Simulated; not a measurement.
**SiC2N4: band-structure calculation (part 2 of 2)**

Continued. System: SiC2N4 (14 atoms in the cell). Method: DFT, PBE0, plane waves, PAW, no spin polarisation; cutoff 420 eV, 4×6×4 k-mesh, fixed occupations. The structure was built on a prototype by a generator; it need not be a known phase. The geometry comes from this level: r2SCAN.

Geometry of the input (Å; fractional positions):
```
7.0124  0.0000  0.0522
0.0000  2.5969  0.0000
-3.4616  0.0000  5.7378
Si 0.5833  0.5000  0.8106
Si 0.8399  0.0000  0.2500
C  0.7801  0.0000  0.5964
C  0.2277  0.5000  0.4058
C  0.1694  0.5000  0.7596
C  0.3978  0.0000  0.1866
N  0.3033  0.5000  0.6503
N  0.6549  0.0000  0.3431
N  0.7414  0.5000  0.6870
N  0.6452  0.0000  0.9739
N  0.0244  0.0000  0.6706
N  0.9988  0.5000  0.2759
N  0.3226  0.0000  0.3569
N  0.3113  0.5000  0.0333
```

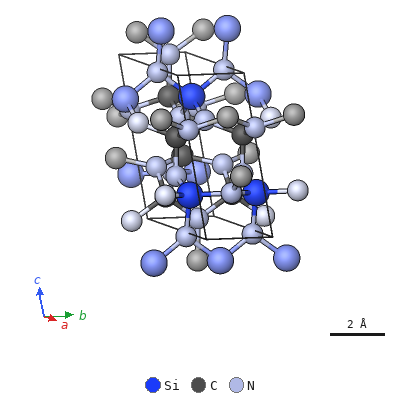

The input geometry (ball-and-stick view of the cell of the calculation, seen slightly off an axis; neighbours outside the cell are drawn fainter). An atom can appear more than once, as a periodic image.

**File bands.tsv**
```
# k_distance	band_0	band_1	band_2	band_3	band_4	band_5	band_6	band_7	band_8	band_9	band_10	band_11	band_12	band_13	band_14	band_15	band_16	band_17	band_18	band_19	band_20	band_21	band_22	band_23	band_24	band_25	band_26	band_27	band_28	band_29	band_30	band_31	band_32	band_33	band_34	band_35	band_36	band_37	band_38
# fermi_ev = 9.305681
# lock_threshold_ev = 1e-6
# [0, 0, 0] at k_distance = 0.000000
# [0, 0.5, 0] at k_distance = 1.209759
# [0.5, 0.5, 0] at k_distance = 1.730640
# [0.5, 0, 0] at k_distance = 2.940399
# [0, 0, 0.5] at k_distance = 3.468349
# [0, 0.5, 0.5] at k_distance = 4.678108
# [-0.5, 0.5, 0.5] at k_distance = 5.198990
# [-0.5, 0, 0.5] at k_distance = 6.408748
# levels_relative_to = fermi_ev
# free_energy_ev = -5344.276893
# largest_residual_norms_ev = 2.899e-4 3.191e-4 3.392e-4 3.412e-4 3.616e-4 2.924e-4 3.481e-4 3.093e-4 4.474e-4 4.578e-4 5.380e-4 5.433e-4 7.136e-4 6.482e-4 6.051e-4 6.229e-4 1.056e-3 4.706e-4 1.033e-3 1.073e-3 9.560e-4 9.670e-4 1.021e-3 1.041e-3 9.680e-4 8.963e-4 1.131e-3 1.014e-3 1.200e-3 8.777e-4 9.307e-4 9.798e-4 1.111e-3 1.181e-3 1.061e-3 1.353e-3 1.674e-3 1.282e-3 2.687e-3
0.000000	-24.322448	-22.662357	-21.611266	-21.295570	-19.888916	-19.627789	-18.291428	-17.331401	-13.261271	-12.352801	-11.520580	-10.960586	-9.891851	-9.086485	-8.723230	-7.933309	-7.143767	-6.983132	-6.315810	-6.028023	-5.976359	-5.418050	-4.582331	-3.652361	-2.653867	-1.972779	-1.685814	-1.590162	-1.415801	-0.832664	-0.259302	0.000000	4.789653	5.520935	5.668189	6.430803	7.535866	7.894506	8.222363
1.209759	-21.128081	-20.746287	-19.182092	-18.914015	-18.264697	-17.830329	-17.692996	-17.284282	-15.226442	-14.883803	-13.331913	-12.831315	-10.372067	-10.296459	-10.253242	-10.049327	-8.968125	-8.715914	-8.241884	-8.092582	-7.481783	-6.990330	-6.135062	-5.562795	-4.781825	-4.331335	-3.058470	-2.433383	-2.283919	-2.180055	-1.910562	-1.879860	5.000722	5.912417	6.912100	7.079364	8.697579	9.220091	9.558087
1.730640	-21.091142	-20.620307	-19.483582	-18.915474	-18.459466	-17.856559	-17.651726	-17.110829	-15.096501	-14.674588	-13.149050	-12.268838	-10.927535	-10.584272	-10.412050	-10.165394	-9.206177	-8.933378	-8.669722	-7.900681	-7.273725	-7.245597	-5.991404	-5.508870	-4.404598	-4.031228	-3.063497	-2.345899	-2.248177	-2.234706	-1.754455	-1.535100	5.881130	6.060398	7.240561	7.515929	7.875073	8.129362	8.414082
2.940399	-23.933262	-23.404887	-21.895411	-21.042814	-19.727484	-18.438505	-18.098589	-18.014625	-14.412481	-13.170964	-12.018939	-10.071230	-9.106398	-8.098583	-7.827794	-7.734962	-7.340610	-7.295969	-6.930408	-6.025698	-5.334252	-4.664417	-4.425138	-3.769046	-3.690799	-2.558451	-2.531801	-2.180365	-1.841219	-0.603544	-0.172471	-0.048356	5.128295	5.465173	6.111903	6.692983	7.701912	7.798274	8.072926
3.468349	-24.011368	-23.017887	-22.472391	-20.800373	-19.868673	-18.285839	-18.186131	-17.586719	-15.126808	-12.482589	-12.012521	-10.397570	-9.472188	-8.646951	-7.806436	-7.739401	-7.367287	-7.130148	-6.459742	-5.550632	-4.970165	-4.913814	-4.142530	-3.839449	-3.806515	-2.513783	-2.483264	-2.249116	-1.859722	-0.923989	-0.133816	-0.031465	5.122099	5.275786	6.051049	6.879467	7.244338	7.344379	8.595832
4.678108	-21.051651	-20.646680	-19.365274	-19.159771	-18.332548	-17.944961	-17.598758	-17.261490	-14.738058	-14.248874	-13.413670	-12.800329	-11.021333	-10.830194	-10.371402	-10.357090	-9.027452	-8.339235	-8.063499	-7.811752	-7.647619	-7.275484	-6.006444	-5.801324	-4.684226	-3.952272	-3.376581	-2.569627	-2.088345	-1.918992	-1.619349	-1.401781	5.222628	5.965073	7.283802	7.327654	7.688674	8.642034	9.049134
5.198990	-21.053416	-20.677971	-19.306918	-19.130461	-18.408142	-17.876918	-17.575510	-17.283349	-14.876482	-14.480385	-13.005617	-12.768658	-11.245876	-10.580943	-10.396623	-9.856337	-9.674586	-8.774400	-8.496223	-7.768597	-7.153503	-6.550961	-6.222680	-5.967878	-4.585523	-3.746309	-3.012508	-2.936680	-2.536019	-1.856574	-1.576757	-1.370035	5.074583	6.596161	7.450612	7.502245	7.836985	8.707816	8.711087
6.408748	-23.836243	-23.538705	-21.910320	-20.965444	-19.518598	-18.957804	-18.056418	-17.765208	-14.629566	-12.731886	-11.911184	-9.999119	-9.422019	-9.000181	-7.777735	-7.604715	-7.400617	-7.109517	-6.377022	-6.233578	-5.295066	-5.114531	-3.919417	-3.604309	-3.604239	-2.652104	-2.506962	-2.199966	-1.587492	-0.781281	-0.153241	-0.037044	4.945797	5.617678	6.043200	6.875654	7.569858	7.716961	7.721057
```

**File rho_z.tsv**
```
# z_ang	rho[e/angstrom^3]
# format = dft-planar-average/11
# lattice	7.012397995	0.000000000	0.052189300
# lattice	0.000000000	2.596875756	0.000000000
# lattice	-3.461609631	0.000000000	5.737839175
# sites	14
# site	14	1.283921485	1.298437878	4.681791731
# site	14	5.024194922	0.000000000	1.478092032
# site	6	3.405647906	0.000000000	3.462754518
# site	6	0.192069892	1.298437878	2.340551494
# site	6	-1.441451978	1.298437878	4.367154777
# site	6	2.143316430	0.000000000	1.091374737
# site	7	-0.124609039	1.298437878	3.747370049
# site	7	3.404775235	0.000000000	2.002773519
# site	7	2.820829273	1.298437878	3.980300282
# site	7	1.153242467	0.000000000	5.621618051
# site	7	-2.150062613	0.000000000	3.849084145
# site	7	6.049142792	1.298437878	1.635210306
# site	7	1.026407600	0.000000000	2.064902273
# site	7	2.068094178	1.298437878	0.207221408
0.000000	5.687238e-1
0.148915	5.701221e-1
0.297829	5.466803e-1
0.446744	5.039276e-1
0.595659	4.579838e-1
0.744573	4.209397e-1
0.893488	4.005906e-1
1.042403	4.039044e-1
1.191317	4.370988e-1
1.340232	5.042233e-1
1.489147	5.975907e-1
1.638061	7.003431e-1
1.786976	8.028203e-1
1.935891	8.979695e-1
2.084805	9.632013e-1
2.233720	9.716399e-1
2.382635	9.232565e-1
2.531549	8.379570e-1
2.680464	7.262457e-1
2.829378	5.999832e-1
2.978293	4.862514e-1
3.127208	4.057505e-1
3.276122	3.633532e-1
3.425037	3.596497e-1
3.573952	3.953207e-1
3.722866	4.721113e-1
3.871781	5.916532e-1
4.020696	7.435184e-1
4.169610	8.951067e-1
4.318525	1.003751e0
4.467440	1.047572e0
4.616354	1.034148e0
4.765269	9.690176e-1
4.914184	8.485757e-1
5.063098	6.932311e-1
5.212013	5.450005e-1
5.360928	4.324310e-1
5.509842	3.618104e-1
5.658757	3.297873e-1
5.807672	3.314707e-1
5.956586	3.613983e-1
6.105501	4.099788e-1
6.254416	4.637690e-1
6.403330	5.119310e-1
6.552245	5.480004e-1
```

**File v_z.tsv**
```
# z_ang	v_es[eV]	v_tot[eV]
# format = dft-planar-average/11
# xc	pbe0
# density_cutoff_ev	1680
# datasets	Si=:simpson_from_first_knot:soft:fock:shift=0	C=:simpson_from_first_knot:soft:fock:shift=0	N=:simpson_from_first_knot:soft:fock:shift=0
# lattice	7.012397995	0.000000000	0.052189300
# lattice	0.000000000	2.596875756	0.000000000
# lattice	-3.461609631	0.000000000	5.737839175
# sites	14
# site	14	1.283921485	1.298437878	4.681791731
# site	14	5.024194922	0.000000000	1.478092032
# site	6	3.405647906	0.000000000	3.462754518
# site	6	0.192069892	1.298437878	2.340551494
# site	6	-1.441451978	1.298437878	4.367154777
# site	6	2.143316430	0.000000000	1.091374737
# site	7	-0.124609039	1.298437878	3.747370049
# site	7	3.404775235	0.000000000	2.002773519
# site	7	2.820829273	1.298437878	3.980300282
# site	7	1.153242467	0.000000000	5.621618051
# site	7	-2.150062613	0.000000000	3.849084145
# site	7	6.049142792	1.298437878	1.635210306
# site	7	1.026407600	0.000000000	2.064902273
# site	7	2.068094178	1.298437878	0.207221408
0.000000	6.310493e0	-1.768486e0
0.148915	6.564617e0	-1.477183e0
0.297829	7.157778e0	-9.220294e-1
0.446744	7.791347e0	-3.232389e-1
0.595659	8.022473e0	-1.106428e-1
0.744573	7.480049e0	-7.166372e-1
0.893488	6.181715e0	-2.138614e0
1.042403	4.318327e0	-4.227550e0
1.191317	2.120978e0	-6.806850e0
1.340232	1.585431e-1	-9.286724e0
1.489147	-1.329068e0	-1.130632e1
1.638061	-2.577845e0	-1.305538e1
1.786976	-3.653972e0	-1.452884e1
1.935891	-4.454060e0	-1.557982e1
2.084805	-4.938559e0	-1.613645e1
2.233720	-4.840481e0	-1.590035e1
2.382635	-3.901000e0	-1.467627e1
2.531549	-2.182485e0	-1.257697e1
2.680464	6.281977e-2	-9.861262e0
2.829378	2.631067e0	-6.744232e0
2.978293	5.292783e0	-3.561122e0
3.127208	7.510822e0	-9.148795e-1
3.276122	8.746588e0	5.665501e-1
3.425037	8.859707e0	6.840282e-1
3.573952	7.933830e0	-4.428301e-1
3.722866	6.023604e0	-2.830226e0
3.871781	3.318036e0	-6.174556e0
4.020696	3.317482e-1	-9.782712e0
4.169610	-2.297045e0	-1.293384e1
4.318525	-4.182211e0	-1.518274e1
4.467440	-5.248919e0	-1.646181e1
4.616354	-5.583936e0	-1.681654e1
4.765269	-5.246535e0	-1.635618e1
4.914184	-4.274744e0	-1.514845e1
5.063098	-2.732287e0	-1.323105e1
5.212013	-8.911681e-1	-1.087530e1
5.360928	9.540173e-1	-8.434335e0
5.509842	2.737236e0	-6.097764e0
5.658757	4.519525e0	-3.846658e0
5.807672	6.017093e0	-2.026645e0
5.956586	6.989641e0	-8.281720e-1
6.105501	7.471780e0	-2.234488e-1
6.254416	7.438818e0	-2.560833e-1
6.403330	7.005993e0	-7.499022e-1
6.552245	6.504781e0	-1.455788e0
```

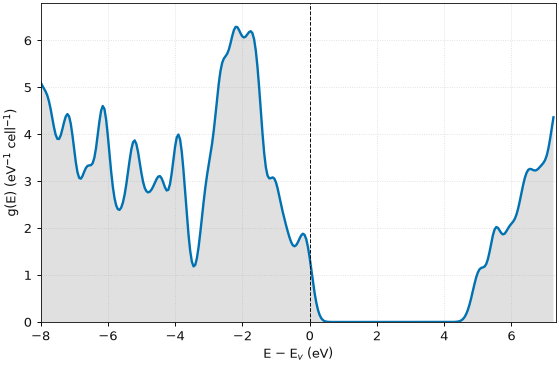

Density of states (the curve is built from the levels of the k mesh with Gaussians 0.4 eV wide, which also blur the band edges), with energies from the valence-band top. There is a gap of 4.79 eV on the k-point mesh. Small ripples come from the finite k-point mesh.

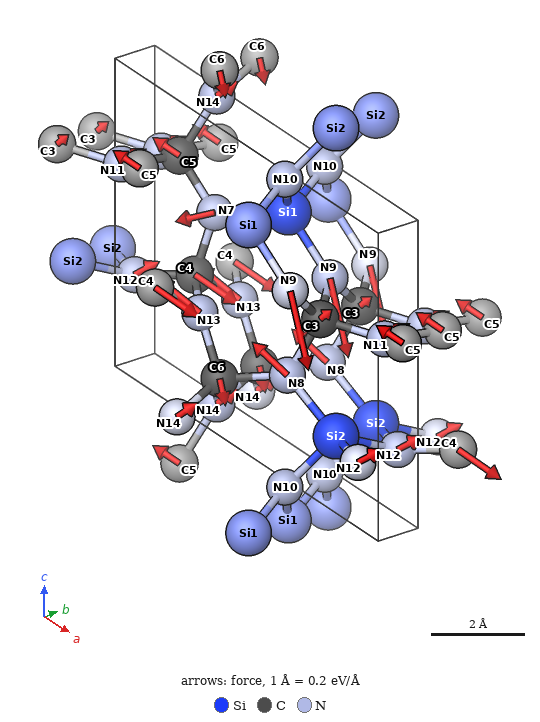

Forces on the atoms as red arrows (ball-and-stick view of the cell of the calculation, seen slightly off an axis; neighbours outside the cell are drawn fainter; atoms are numbered from 1 in the order of the input). The largest act on N9 (0.36 eV/Å); N13 (0.24 eV/Å); C4 (0.24 eV/Å); N8 (0.22 eV/Å), among others. The geometry is not a stationary point of this energy.

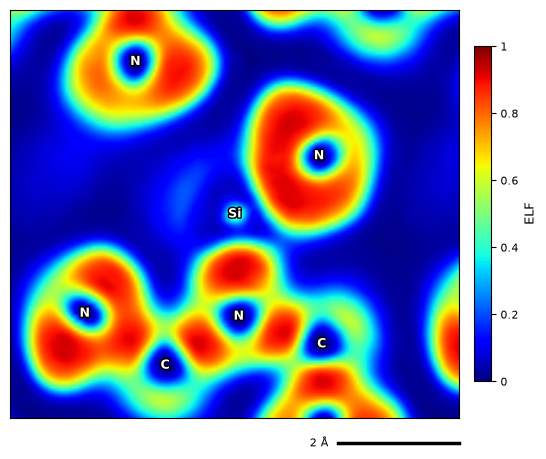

Electron localisation function on the (010) plane of the conventional cell. Atoms in the plane: Si, C and N. Si–N (1.69 Å): the ELF peaks at about 0.95 between the atoms (a polar covalent bond). The plotted fields are those of the smooth pseudo-waves, so they aren't physical inside the PAW spheres.

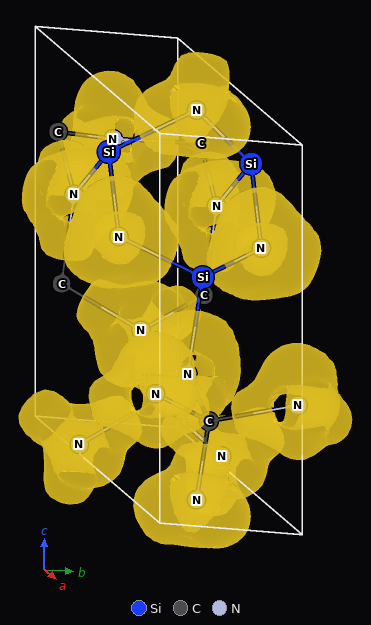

Isosurface of the ELF at 0.7 (yellow), seen at an oblique angle. Only the valence region is drawn (cores and ρ < 0.01 e/Å³ removed). Sticks mark near contacts. The outline is the cell set on symmetry axes. Values along some short contacts: C–N (1.38 Å): the ELF peaks at about 0.90 between the atoms (localised, shared-pair bonding). Si–N (1.61 Å): the ELF peaks at about 0.90 between the atoms, which marks a polar covalent bond.

**Key numbers**

- outcome: converged
- space group (tolerance 0.01 Å): Pm (6)
- electrons treated: 64
- free energy: −5344.2769 eV
- Fermi energy: 9.306 eV
- gap on the k-point mesh: 4.79 eV
- pressure: −4.48 GPa
- largest force (length of the vector): 0.359 eV/Å
- hardware: 1 × NVIDIA H100 80GB HBM3, 2 threads of AMD EPYC (Zen 3), 1656 GiB of memory available, shared host
- wall time: 98 s (CPU time 2 min)
- peak memory: 3.5 GiB

The program warns: the exchange loop's threshold is looser than advised for the stress; the SCF threshold is looser than advised for the printed stress.
